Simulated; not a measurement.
MoSe2 (space group R3m, No. 160). Coordinates: coordinates from a relaxation with DFT, r2SCAN+rVV10, plane waves, PAW; the starting structure was generated, so it need not be a known form of this composition.

```cif
data_structure
_symmetry_space_group_name_H-M 'R3m:H'
_symmetry_Int_Tables_number 160
_cell_length_a 3.3083
_cell_length_b 3.3083
_cell_length_c 19.5994
_cell_angle_alpha 90.000
_cell_angle_beta 90.000
_cell_angle_gamma 120.000
_cell_volume 185.77
loop_
_atom_site_label
_atom_site_type_symbol
_atom_site_symmetry_multiplicity
_atom_site_Wyckoff_symbol
_atom_site_fract_x
_atom_site_fract_y
_atom_site_fract_z
_atom_site_occupancy
Mo1 Mo 3 a 0.00000 0.00000 0.00002 1
Se1 Se 3 a 0.33333 0.66667 0.24884 1
Se2 Se 3 a 0.66667 0.33333 0.08447 1
```

Describe how the polyhedra about Mo are linked (bonds: Mo–Se below 2.8 Å).

Mo: MoSe6 trigonal prism, sharing edges with six neighbours.

They form layers of edge-sharing trigonal prisms parallel to (001).

Centre to centre across a shared edge: 3.31 Å.

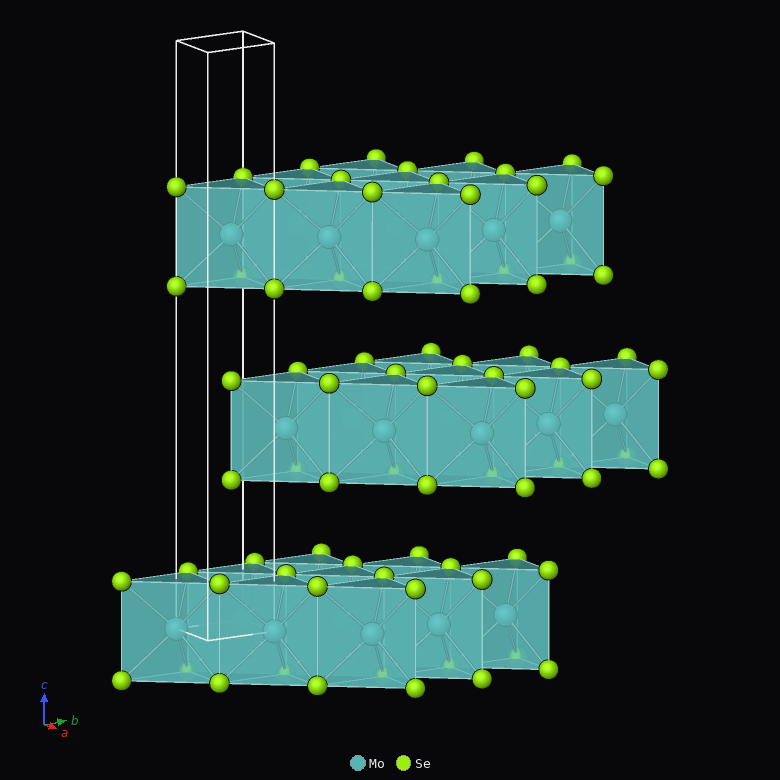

Polyhedra are drawn about Mo (bonds: Mo–Se below 2.8 Å); other atoms are plain spheres.

The r2SCAN+rVV10 relaxation behind this (3 atoms in its input) took 93 s of wall time on 2 threads of Intel Xeon Platinum 8375C (Ice Lake). Launch command: `dft run input.yaml --threads 2 --pin off --max-ram 2211MiB --backend cpu --events-out ev --progress --plain --runs-dir out`. The host was shared with other jobs. The program was a development build.
